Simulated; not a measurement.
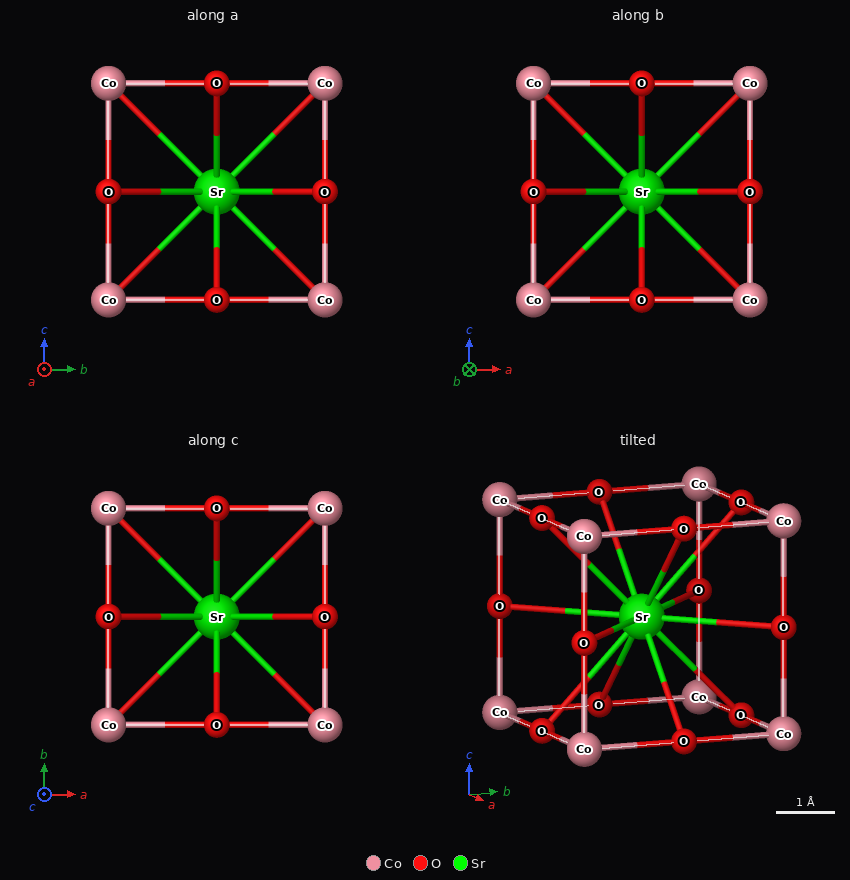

This ball-and-stick model is shown along the a axis, along the b axis, along the c axis and slightly off an axis. The frame is the conventional unit cell; atoms at its boundary are shown with their periodic copies.

Lattice parameters: a = 3.777 Å, b = 3.777 Å, c = 3.777 Å, α = 90.00°, β = 90.00°, γ = 90.00°.

> Write down what is shown as a table of Wyckoff sites.

Space group Pm-3m (No. 221).
```
atom  site       x       y       z
  Co    1a  0.0000  0.0000  0.0000
   O    3d  0.5000  0.0000  0.0000
  Sr    1b  0.5000  0.5000  0.5000
```

Note that this is a generated cell, made by putting these elements into a known structure type (the compound may or may not exist in this form), and that it hasn't been relaxed. The program was used for an electronic-structure calculation on it.

At this level of theory the cell isn't at rest (compressed, at 7 GPa), so its distances can differ from those at equilibrium, the more so the softer the solid.

Timing: the run behind this (5 atoms in its input) took 38 s of wall time on one thread (processor not recorded). The program was a development build.
